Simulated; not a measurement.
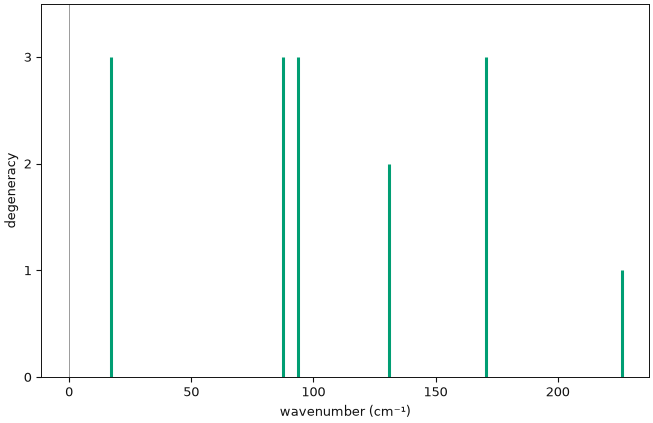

The picture above shows the zone-centre optical phonon frequencies (the three acoustic modes are left out).

Calculation: harmonic phonon frequencies at the zone centre with atoms at rest in the given cell, without the long-range term of polar modes, the three translations left out, imaginary frequencies are negative; plane waves with PAW datasets, Γ-centred k mesh. Level: PBE, no spin polarisation.

> For which of these solids was it computed?
A. P, P6_3/mmc (No. 194), 29.6 Å³/atom
B. LiGaCl₄, P-42c (No. 112), 29.0 Å³/atom
C. Ca, Fd-3m (No. 227), 44.2 Å³/atom

C, Ca: modes from 17.2 to 226.1 cm⁻¹. The others give: P, modes from −3.1 to 532.4 cm⁻¹; LiGaCl₄, modes from 38.5 to 360.1 cm⁻¹.

For Ca, limits of the calculation: metal sensitive to the k mesh.

For P, limits of the calculation: response not fully shown to be converged on the k mesh.

Cost: 3 timed runs behind this (PBE phonon) took 20 to 43 min of wall time each, on one thread of Arm Neoverse V1. The hosts were shared with other jobs. The program was a development build.
